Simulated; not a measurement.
# Geometry relaxation, with input and output: Al$_{32}$P$_{32}$ (part 2 of 2)

Continued. System: Al$_{32}$P$_{32}$ (F-43m, 64 atoms in the cell). Method: DFT, PBEsol, PAW, plane waves; cutoff 420 eV, 1×1×1 k-mesh, Fermi–Dirac smearing of 0.01 eV. The structure was built on a prototype by a generator.

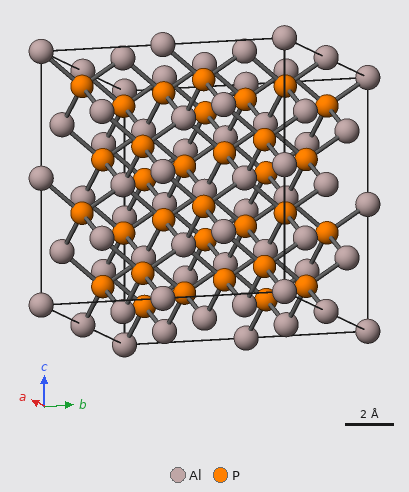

Fig. 1: The structure as given in the input (ball-and-stick view of the cell of the calculation, seen at an oblique angle).

### Output, continued
```
  k-point 0: bands = ["-5.8822", "-5.8822", "-5.8822", "-5.8822", "-5.8822", "-5.8822", "-5.8822", "-5.8822", "-4.5981", "-4.5981", "-4.5981", "-4.5981", "-4.5981", "-4.5981", "-4.5981", "-4.5981", "-4.5981", "-4.5981", "-4.5981", "-4.5981", "-4.5981", "-4.5981", "-4.5981", "-4.5981", "-4.5981", "-4.5981", "-4.5981", "-4.5981", "-4.5981", "-4.5981", "-4.5981", "-4.5981", "0.0148", "0.0148", "0.0148", "0.0148", "0.0148", "0.0148", "0.0148", "0.0148",
      "0.0148", "0.0148", "0.0148", "0.0148", "0.0148", "0.0148", "0.0148", "0.0148", "0.0148", "0.0148", "0.0148", "0.0148", "0.0148", "0.0148", "0.0148", "0.0148", "1.7343", "1.7343", "1.7343", "1.7343", "1.7343", "1.7343", "1.7343", "1.7343", "2.2481", "2.2481", "2.2481", "2.2481", "2.2481", "2.2481", "2.2481", "2.2481", "2.2481", "2.2481", "2.2481", "2.2481", "2.2481", "2.2481", "2.2481", "2.2481",
      "2.2481", "2.2481", "2.2481", "2.2481", "2.2481", "2.2481", "2.2481", "2.2481", "3.3768", "3.3768", "3.3768", "3.3768", "3.3768", "3.3768", "3.3768", "3.3768", "3.3768", "3.3768", "3.3768", "3.3768", "3.3768", "3.3768", "3.3768", "3.3768", "3.3768", "3.3768", "3.3768", "3.3768", "3.3768", "3.3768", "3.3768", "3.3768", "4.4863", "4.4863", "4.4863", "4.4863", "4.4863", "4.4863", "4.4863", "4.4863",
      "4.4863", "4.4863", "4.4863", "4.4863", "4.4863", "4.4863", "4.4863", "4.4863", "7.5909", "7.5909", "7.5909", "7.5909", "7.5909", "7.5909", "7.5909", "7.5909", "7.5909", "7.5909", "7.5909", "7.5909", "7.5909", "7.5909", "7.5909", "7.5909", "7.5909", "7.5909", "7.5909", "7.5909", "7.5909", "7.5909", "7.5909", "7.5909", "8.1129", "8.1129", "8.1129", "8.1129", "8.1129", "8.1129", "8.1129", "8.1129",
      "9.9771", "9.9771", "9.9771", "9.9771", "9.9771", "9.9771", "9.9771", "9.9771", "9.9771", "9.9771", "9.9771", "9.9771", "9.9771", "9.9771", "9.9771", "9.9771", "10.1134", "10.1134", "10.1134", "10.1134", "10.1134", "10.1134", "10.1134", "10.1134", "10.1134", "10.1134", "10.1134", "10.1134", "10.1134", "10.1134", "10.1134", "10.1134"]
--- Relaxed structure (3 steps of the walk, 3 accepted, 1 SCFs on fresh bases) ---
  F+E_penalty+E_count = -40500.49050156 eV   max|allowed force component| = 1.602e-25 eV/Å   (the final SCF, on the basis selected at the relaxed cell)
  cell:  # Å, volume = 1315.8477 Å³
    - [10.958098830352824, 1.93209697981314e-97, 8.095575876937938e-98]
    - [1.93209697981314e-97, 10.958098830352824, 3.27994379634695e-98]
    - [8.095575876937938e-98, 3.27994379634695e-98, 10.958098830352824]
  atoms:
    - { symbol: Al, position: [1.5472804180365732e-37, 3.358325830699438e-36, 6.867923185232607e-38] }
    - { symbol: Al, position: [-7.363852473399943e-36, -1.409552562951708e-36, 0.5] }
    - { symbol: Al, position: [-8.853813127672317e-36, 0.5, -1.765121181027349e-36] }
    - { symbol: Al, position: [-5.100268268695902e-37, 0.5, 0.5] }
    - { symbol: Al, position: [0.5, 3.3583267679725606e-36, -1.2149819721660853e-36] }
    - { symbol: Al, position: [0.5, -1.868003823758585e-36, 0.5] }
    - { symbol: Al, position: [0.5, 0.5, 1.1689580717576447e-36] }
    - { symbol: Al, position: [0.5, 0.5, 0.5] }
    - { symbol: Al, position: [0.25, 0.25, -1.4900517624117972e-36] }
    - { symbol: Al, position: [0.25, 0.25, 0.5] }
    - { symbol: Al, position: [0.25, 0.7500000000000002, -2.040193124541926e-36] }
    - { symbol: Al, position: [0.25, 0.7500000000000002, 0.5] }
    - { symbol: Al, position: [0.7500000000000002, 0.25, 2.5205826085799527e-37] }
    - { symbol: Al, position: [0.7500000000000002, 0.25, 0.5] }
    - { symbol: Al, position: [0.7500000000000002, 0.7500000000000002, 8.021983605386117e-37] }
    - { symbol: Al, position: [0.7500000000000002, 0.7500000000000002, 0.5] }
    - { symbol: Al, position: [0.25, -5.384996280735853e-37, 0.25] }
    - { symbol: Al, position: [0.25, -1.730467196183368e-36, 0.7500000000000002] }
    - { symbol: Al, position: [0.25, 0.5, 0.25] }
    - { symbol: Al, position: [0.25, 0.5, 0.7500000000000002] }
    - { symbol: Al, position: [0.7500000000000002, 2.624806714309738e-36, 0.25] }
    - { symbol: Al, position: [0.7500000000000002, -2.6015231587542605e-36, 0.7500000000000002] }
    - { symbol: Al, position: [0.7500000000000002, 0.5, 0.25] }
    - { symbol: Al, position: [0.7500000000000002, 0.5, 0.7500000000000002] }
    - { symbol: Al, position: [-2.8653835911138593e-38, 0.25, 0.25] }
    - { symbol: Al, position: [-9.335185706011987e-36, 0.25, 0.7500000000000002] }
    - { symbol: Al, position: [-3.1690350652154065e-36, 0.7500000000000002, 0.25] }
    - { symbol: Al, position: [4.624613775573866e-36, 0.7500000000000002, 0.7500000000000002] }
    - { symbol: Al, position: [0.5, 0.25, 0.25] }
    - { symbol: Al, position: [0.5, 0.25, 0.7500000000000002] }
    - { symbol: Al, position: [0.5, 0.7500000000000002, 0.25] }
    - { symbol: Al, position: [0.5, 0.7500000000000002, 0.7500000000000002] }
    - { symbol: P, position: [0.125, 0.125, 0.125] }
    - { symbol: P, position: [0.125, 0.125, 0.6250000000000001] }
    - { symbol: P, position: [0.125, 0.6250000000000001, 0.125] }
    - { symbol: P, position: [0.125, 0.6250000000000001, 0.6250000000000001] }
    - { symbol: P, position: [0.6250000000000001, 0.125, 0.125] }
    - { symbol: P, position: [0.6250000000000001, 0.125, 0.6250000000000001] }
    - { symbol: P, position: [0.6250000000000001, 0.6250000000000001, 0.125] }
    - { symbol: P, position: [0.6250000000000001, 0.6250000000000001, 0.6250000000000001] }
    - { symbol: P, position: [0.3750000000000001, 0.3750000000000001, 0.125] }
    - { symbol: P, position: [0.3750000000000001, 0.3750000000000001, 0.6250000000000001] }
    - { symbol: P, position: [0.3750000000000001, 0.8750000000000001, 0.125] }
    - { symbol: P, position: [0.3750000000000001, 0.8750000000000001, 0.6250000000000001] }
    - { symbol: P, position: [0.8750000000000001, 0.3750000000000001, 0.125] }
    - { symbol: P, position: [0.8750000000000001, 0.3750000000000001, 0.6250000000000001] }
    - { symbol: P, position: [0.8750000000000001, 0.8750000000000001, 0.125] }
    - { symbol: P, position: [0.8750000000000001, 0.8750000000000001, 0.6250000000000001] }
    - { symbol: P, position: [0.3750000000000001, 0.125, 0.3750000000000001] }
    - { symbol: P, position: [0.3750000000000001, 0.125, 0.8750000000000001] }
    - { symbol: P, position: [0.3750000000000001, 0.6250000000000001, 0.3750000000000001] }
    - { symbol: P, position: [0.3750000000000001, 0.6250000000000001, 0.8750000000000001] }
    - { symbol: P, position: [0.8750000000000001, 0.125, 0.3750000000000001] }
    - { symbol: P, position: [0.8750000000000001, 0.125, 0.8750000000000001] }
    - { symbol: P, position: [0.8750000000000001, 0.6250000000000001, 0.3750000000000001] }
    - { symbol: P, position: [0.8750000000000001, 0.6250000000000001, 0.8750000000000001] }
    - { symbol: P, position: [0.125, 0.3750000000000001, 0.3750000000000001] }
    - { symbol: P, position: [0.125, 0.3750000000000001, 0.8750000000000001] }
    - { symbol: P, position: [0.125, 0.8750000000000001, 0.3750000000000001] }
    - { symbol: P, position: [0.125, 0.8750000000000001, 0.8750000000000001] }
    - { symbol: P, position: [0.6250000000000001, 0.3750000000000001, 0.3750000000000001] }
    - { symbol: P, position: [0.6250000000000001, 0.3750000000000001, 0.8750000000000001] }
    - { symbol: P, position: [0.6250000000000001, 0.8750000000000001, 0.3750000000000001] }
    - { symbol: P, position: [0.6250000000000001, 0.8750000000000001, 0.8750000000000001] }
--- Löwdin populations: 64 sites ---
  site symbol       q [e]
     0     Al      2.6037
     1     Al      2.6037
     2     Al      2.6037
     3     Al      2.6037
     4     Al      2.6037
     5     Al      2.6037
     6     Al      2.6037
     7     Al      2.6037
     8     Al      2.6037
     9     Al      2.6037
    10     Al      2.6037
    11     Al      2.6037
    12     Al      2.6037
    13     Al      2.6037
    14     Al      2.6037
    15     Al      2.6037
    16     Al      2.6037
    17     Al      2.6037
    18     Al      2.6037
    19     Al      2.6037
    20     Al      2.6037
    21     Al      2.6037
    22     Al      2.6037
    23     Al      2.6037
    24     Al      2.6037
    25     Al      2.6037
    26     Al      2.6037
    27     Al      2.6037
    28     Al      2.6037
    29     Al      2.6037
    30     Al      2.6037
    31     Al      2.6037
    32      P      5.3385
    33      P      5.3385
    34      P      5.3385
    35      P      5.3385
    36      P      5.3385
    37      P      5.3385
    38      P      5.3385
    39      P      5.3385
    40      P      5.3385
    41      P      5.3385
    42      P      5.3385
    43      P      5.3385
    44      P      5.3385
    45      P      5.3385
    46      P      5.3385
    47      P      5.3385
    48      P      5.3385
    49      P      5.3385
    50      P      5.3385
    51      P      5.3385
    52      P      5.3385
    53      P      5.3385
    54      P      5.3385
    55      P      5.3385
    56      P      5.3385
    57      P      5.3385
    58      P      5.3385
    59      P      5.3385
    60      P      5.3385
    61      P      5.3385
    62      P      5.3385
    63      P      5.3385
  spilling = 0.007236 (of n_electrons = 256.000000)
```

This output came from the following input.

### The input
```yaml
crystal:
  lattice:
    - [10.940000, 0.000000, 0.000000]
    - [0.000000, 10.940000, 0.000000]
    - [0.000000, 0.000000, 10.940000]
  atoms:
    - { symbol: Al, position: [0.000000, 0.000000, 0.000000] }
    - { symbol: Al, position: [0.000000, 0.000000, 0.500000] }
    - { symbol: Al, position: [0.000000, 0.500000, 0.000000] }
    - { symbol: Al, position: [0.000000, 0.500000, 0.500000] }
    - { symbol: Al, position: [0.500000, 0.000000, 0.000000] }
    - { symbol: Al, position: [0.500000, 0.000000, 0.500000] }
    - { symbol: Al, position: [0.500000, 0.500000, 0.000000] }
    - { symbol: Al, position: [0.500000, 0.500000, 0.500000] }
    - { symbol: Al, position: [0.250000, 0.250000, 0.000000] }
    - { symbol: Al, position: [0.250000, 0.250000, 0.500000] }
    - { symbol: Al, position: [0.250000, 0.750000, 0.000000] }
    - { symbol: Al, position: [0.250000, 0.750000, 0.500000] }
    - { symbol: Al, position: [0.750000, 0.250000, 0.000000] }
    - { symbol: Al, position: [0.750000, 0.250000, 0.500000] }
    - { symbol: Al, position: [0.750000, 0.750000, 0.000000] }
    - { symbol: Al, position: [0.750000, 0.750000, 0.500000] }
    - { symbol: Al, position: [0.250000, 0.000000, 0.250000] }
    - { symbol: Al, position: [0.250000, 0.000000, 0.750000] }
    - { symbol: Al, position: [0.250000, 0.500000, 0.250000] }
    - { symbol: Al, position: [0.250000, 0.500000, 0.750000] }
    - { symbol: Al, position: [0.750000, 0.000000, 0.250000] }
    - { symbol: Al, position: [0.750000, 0.000000, 0.750000] }
    - { symbol: Al, position: [0.750000, 0.500000, 0.250000] }
    - { symbol: Al, position: [0.750000, 0.500000, 0.750000] }
    - { symbol: Al, position: [0.000000, 0.250000, 0.250000] }
    - { symbol: Al, position: [0.000000, 0.250000, 0.750000] }
    - { symbol: Al, position: [0.000000, 0.750000, 0.250000] }
    - { symbol: Al, position: [0.000000, 0.750000, 0.750000] }
    - { symbol: Al, position: [0.500000, 0.250000, 0.250000] }
    - { symbol: Al, position: [0.500000, 0.250000, 0.750000] }
    - { symbol: Al, position: [0.500000, 0.750000, 0.250000] }
    - { symbol: Al, position: [0.500000, 0.750000, 0.750000] }
    - { symbol: P, position: [0.125000, 0.125000, 0.125000] }
    - { symbol: P, position: [0.125000, 0.125000, 0.625000] }
    - { symbol: P, position: [0.125000, 0.625000, 0.125000] }
    - { symbol: P, position: [0.125000, 0.625000, 0.625000] }
    - { symbol: P, position: [0.625000, 0.125000, 0.125000] }
    - { symbol: P, position: [0.625000, 0.125000, 0.625000] }
    - { symbol: P, position: [0.625000, 0.625000, 0.125000] }
    - { symbol: P, position: [0.625000, 0.625000, 0.625000] }
    - { symbol: P, position: [0.375000, 0.375000, 0.125000] }
    - { symbol: P, position: [0.375000, 0.375000, 0.625000] }
    - { symbol: P, position: [0.375000, 0.875000, 0.125000] }
    - { symbol: P, position: [0.375000, 0.875000, 0.625000] }
    - { symbol: P, position: [0.875000, 0.375000, 0.125000] }
    - { symbol: P, position: [0.875000, 0.375000, 0.625000] }
    - { symbol: P, position: [0.875000, 0.875000, 0.125000] }
    - { symbol: P, position: [0.875000, 0.875000, 0.625000] }
    - { symbol: P, position: [0.375000, 0.125000, 0.375000] }
    - { symbol: P, position: [0.375000, 0.125000, 0.875000] }
    - { symbol: P, position: [0.375000, 0.625000, 0.375000] }
    - { symbol: P, position: [0.375000, 0.625000, 0.875000] }
    - { symbol: P, position: [0.875000, 0.125000, 0.375000] }
    - { symbol: P, position: [0.875000, 0.125000, 0.875000] }
    - { symbol: P, position: [0.875000, 0.625000, 0.375000] }
    - { symbol: P, position: [0.875000, 0.625000, 0.875000] }
    - { symbol: P, position: [0.125000, 0.375000, 0.375000] }
    - { symbol: P, position: [0.125000, 0.375000, 0.875000] }
    - { symbol: P, position: [0.125000, 0.875000, 0.375000] }
    - { symbol: P, position: [0.125000, 0.875000, 0.875000] }
    - { symbol: P, position: [0.625000, 0.375000, 0.375000] }
    - { symbol: P, position: [0.625000, 0.375000, 0.875000] }
    - { symbol: P, position: [0.625000, 0.875000, 0.375000] }
    - { symbol: P, position: [0.625000, 0.875000, 0.875000] }
kpoints:
  mp_grid: { grid: [1, 1, 1], shift: [0.5, 0.5, 0.5] }
hamiltonian:
  xc: pbesol
scf:
  occupations: { method: fermi_dirac, width: 0.01 }
relax:
  f_tol: 0.03
  max_steps: 80
  escape_saddle: false
  adjacent_minimum: "off"
  cell: { fix: [shape] }
output:
  forces: true
  eigenvalues: true
  populations: true
```

### Summary

| quantity | value |
| --- | --- |
| outcome | converged |
| space group (tolerance 0.01 Å) | F-43m (216) |
| electrons treated | 256 |
| free energy | −40500.4905 eV |
| Fermi energy | 6.037 eV |
| pressure | 0.00 GPa |
| largest force (length of the vector) at the end | under 0.001 eV/Å |
| final cell | a = 10.958 Å, b = 10.958 Å, c = 10.958 Å, α = 90.00°, β = 90.00°, γ = 90.00° |
| hardware | 7 CPU threads, shared host |
| wall time | 12 s (CPU time 74 s) |
| peak memory | 1.9 GiB |

### Notes

The k-point mesh may be coarse for a cell of this size, so the results may not be converged.
